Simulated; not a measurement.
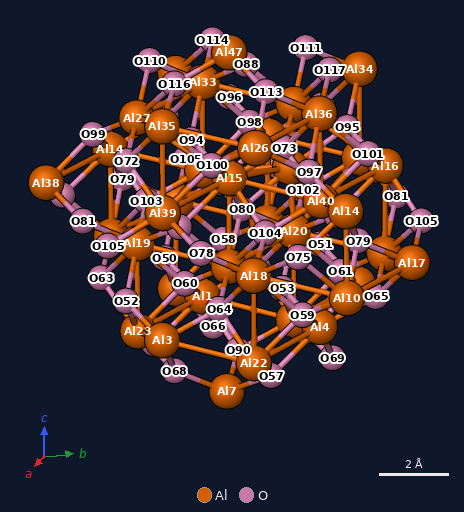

This is the input geometry for a relaxation of a defect cell of composition Al₄₉O₇₂ (cell charge −1). A ball-and-stick model of the atoms within 5.8 Å of the atom that moves most (axes of the cell of the calculation (origin shifted)), seen slightly off an axis.

The calculation used an electronic-structure code, DFT, PBEsol, PAW, plane waves.

Settings: plane-wave cutoff 420 eV; k-point mesh 1 × 1 × 1; mesh shifted by (0.25, 0.25, 0.25); no spin polarisation; atoms relaxed in a fixed cell; force threshold 0.03 eV/Å; at most 80 steps.

```
CELL_PARAMETERS angstrom
9.54786 0.00000 0.00000
-4.77393 8.26869 0.00000
0.00000 0.00000 13.01358
ATOMIC_POSITIONS crystal
Al 0.33296 0.16772 0.18624
Al 0.33336 0.66468 0.18568
Al 0.83453 0.16406 0.18590
Al 0.83369 0.66692 0.18746
Al 0.16953 0.33573 0.01904
Al 0.16755 0.83474 0.01899
Al 0.66469 0.32840 0.02198
Al 0.66670 0.83143 0.02047
Al 0.16449 0.33151 0.31489
Al 0.16559 0.83557 0.31266
Al 0.66501 0.33384 0.31365
Al 0.66888 0.83190 0.31572
Al 0.16717 0.33663 0.51757
Al 0.16537 0.83176 0.51577
Al 0.66363 0.33640 0.51961
Al 0.66985 0.83561 0.52116
Al 0.99903 0.00259 0.35169
Al 0.99893 0.49660 0.35068
Al 0.49833 0.99998 0.35317
Al 0.50381 0.50198 0.35347
Al 0.00115 0.99923 0.14641
Al 0.99724 0.49689 0.14592
Al 0.50313 0.00411 0.14890
Al 0.50117 0.50026 0.14608
Al 0.00225 0.99948 0.65019
Al 0.00300 0.50260 0.64970
Al 0.49777 0.99893 0.64719
Al 0.49993 0.50081 0.65010
Al 0.99980 0.00068 0.85245
Al 0.00030 0.50204 0.85289
Al 0.49905 0.00028 0.85281
Al 0.49804 0.49922 0.85354
Al 0.33308 0.16878 0.68654
Al 0.33434 0.66981 0.68856
Al 0.82949 0.16318 0.68470
Al 0.83244 0.66530 0.68564
Al 0.33174 0.16722 0.48048
Al 0.33367 0.66910 0.48111
Al 0.83198 0.16539 0.48254
Al 0.83582 0.66974 0.48287
Al 0.33438 0.16625 0.97948
Al 0.33552 0.66550 0.98367
Al 0.83277 0.16883 0.97910
Al 0.83128 0.66453 0.98039
Al 0.16305 0.33192 0.81660
Al 0.16697 0.83524 0.81184
Al 0.66601 0.33640 0.81427
Al 0.66297 0.82819 0.81603
Al 0.49384 0.48735 0.50236
O 0.15763 0.00226 0.25010
O 0.14636 0.49721 0.25107
O 0.65698 0.00395 0.25067
O 0.65304 0.50080 0.25079
O 0.32938 0.01259 0.08361
O 0.33369 0.51412 0.08558
O 0.83469 0.01237 0.08301
O 0.82974 0.51031 0.08188
O 0.99698 0.15142 0.25190
O 0.99665 0.65138 0.24964
O 0.50016 0.15235 0.25119
O 0.50025 0.64941 0.24998
O 0.35065 0.34862 0.25052
O 0.34620 0.84665 0.25063
O 0.84376 0.34662 0.24966
O 0.84786 0.84824 0.25065
O 0.18102 0.16409 0.08516
O 0.18245 0.66519 0.08499
O 0.67753 0.16394 0.08207
O 0.68036 0.66890 0.08365
O 0.17950 0.01468 0.58119
O 0.17985 0.51154 0.58156
O 0.67822 0.01057 0.58210
O 0.68122 0.51411 0.58390
O 0.16534 0.18061 0.41732
O 0.16648 0.67974 0.41724
O 0.66633 0.17681 0.41582
O 0.66839 0.67801 0.41401
O 0.01284 0.33141 0.41531
O 0.01662 0.83263 0.41651
O 0.51383 0.33622 0.41683
O 0.51323 0.83046 0.41836
O 0.01171 0.17852 0.91471
O 0.01834 0.68065 0.91782
O 0.51268 0.18278 0.91471
O 0.51262 0.67632 0.91768
O 0.99916 0.34643 0.75138
O 0.00019 0.85124 0.74965
O 0.49438 0.34605 0.75089
O 0.50452 0.85259 0.74797
O 0.48932 0.31971 0.08260
O 0.49050 0.82219 0.08445
O 0.98683 0.31781 0.08279
O 0.98345 0.81616 0.08197
O 0.48580 0.16833 0.58297
O 0.48265 0.66628 0.58208
O 0.98346 0.16691 0.58157
O 0.99222 0.67100 0.58151
O 0.33080 0.31712 0.58392
O 0.33178 0.81710 0.58497
O 0.83252 0.32123 0.58488
O 0.83230 0.81957 0.58349
O 0.31777 0.48511 0.41301
O 0.32277 0.98616 0.41840
O 0.81981 0.48862 0.41469
O 0.81870 0.98645 0.41328
O 0.31913 0.33607 0.91643
O 0.31982 0.83193 0.91598
O 0.81742 0.32906 0.91897
O 0.82298 0.83686 0.91850
O 0.34421 0.00180 0.74933
O 0.34789 0.50114 0.75121
O 0.84947 0.00104 0.75234
O 0.84266 0.49681 0.74926
O 0.15365 0.15526 0.75002
O 0.14947 0.64947 0.74880
O 0.65612 0.15819 0.74936
O 0.65304 0.65283 0.75199
O 0.16563 0.48875 0.91587
O 0.16493 0.98679 0.91638
O 0.66387 0.48718 0.91870
O 0.66942 0.98967 0.91769
```

> What does the optimiser find from here?

Over 11 geometry steps the energy falls by 9.146 eV per cell of the calculation. Largest force component: 11 eV/Å at the start, 0.026 eV/Å at the end. The largest move is that of O80, 0.54 Å roughly along [0 −3 1]. By element the largest moves are O 0.54 Å, Al 0.52 Å. The lattice vectors keep their values. Some distances before and after: Al20–O80 1.829 → 2.601 Å, Al49–O95 2.047 → 2.816 Å, Al28–O73 1.880 → 2.626 Å, Al28–O98 1.896 → 2.613 Å. Near contacts open, among them: Al20–O80 (1.83 → 2.60 Å), Al28–O73 (1.88 → 2.63 Å), Al28–O98 (1.90 → 2.61 Å). Among the angles between lasting bonds that change: Al33–O98–Al49 134.1° → 111.1°, Al16–O95–Al34 130.9° → 152.7°, Al15–O80–Al37 93.5° → 111.0°.

History of the run:

```csv
step,"E − E(0), meV/atom","largest force component, eV/Å"
0,0.00,10.9422
1,-30.46,5.4234
2,-52.98,2.9760
3,-66.80,1.9940
4,-70.18,0.5261
5,-71.86,0.7245
6,-74.01,0.6157
7,-75.03,0.4912
8,-75.31,0.4600
9,-75.50,0.1507
10,-75.58,0.0483
11,-75.58,0.0265
```

After the run, drawn alike:

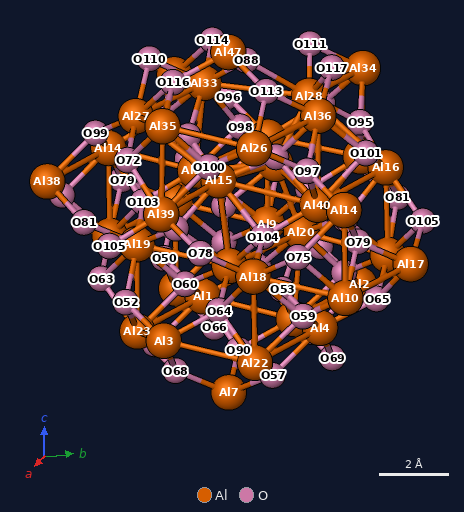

Limits of the set-up: the cell is charged, on a uniform background, and energies carry no finite-size correction.

Cost: the PBEsol relaxation behind this (121 atoms in its input) took 12 s on one NVIDIA GB200 GPU, with 8 threads of Arm Neoverse V2. The command was `dft run in.yaml --threads 8 --pin off --max-ram 118750MiB --runs-dir r --events-out ev --progress --plain --backend cuda --devices 0, --max-vram 170GiB`. The host was shared, and the program was a development build.
